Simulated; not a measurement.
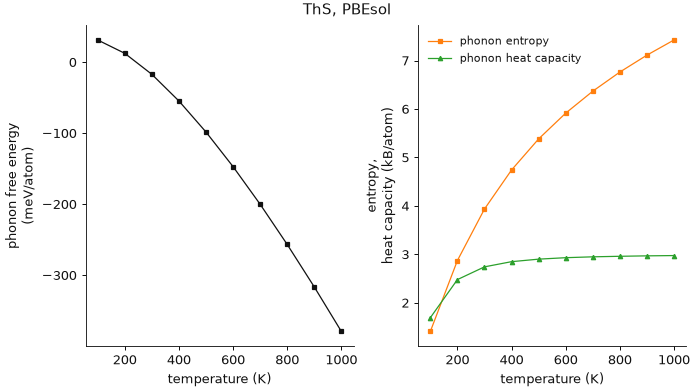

Method: plane-wave density functional theory, PAW datasets, Gaussian smearing 0.15 eV: harmonic lattice thermodynamics at fixed volume from displacements in the supercell given; kB is Boltzmann's constant. Level: PBEsol, no spin polarisation.

```json
{"setting": "PAW set", "value": "soft_2"}
{"setting": "wave cutoff", "value": "420 eV"}
{"setting": "k mesh of unit cell", "value": "10×10×10"}
{"setting": "supercell", "value": "(2, 2, 2)"}
```

Cell as given: a = 3.998 Å, b = 3.998 Å, c = 3.998 Å, α = 60.00°, β = 60.00°, γ = 60.00°; 2 atoms.

Phonon free energy, phonon entropy and phonon heat capacity against temperature for ThS, space group Fm-3m (No. 225) (cell built by us, not taken from a database).

The phonon free energy falls from 31 meV/atom at temperature 100 K to −379 meV/atom at 1000 K. The phonon entropy rises from 1.409 kB/atom at temperature 100 K to 7.425 kB/atom at 1000 K. The phonon heat capacity rises from 1.693 kB/atom at temperature 100 K to 2.975 kB/atom at 1000 K. The zero point phonon energy is 36.1 meV/atom.

Caveats: a metal or a gap under 0.1 eV, low and unstable modes depend on mesh and smearing.

The PBEsol phonon run behind this needed 31 s on 4 threads of Arm Neoverse V2, with a peak memory of 1.4 GiB. Command: `dft run input.yaml --threads 4 --pin off --max-ram 8192MiB --backend cpu --events-out ev --progress --plain --runs-dir out`. The host was shared, so the time is rough. The program was a development build.
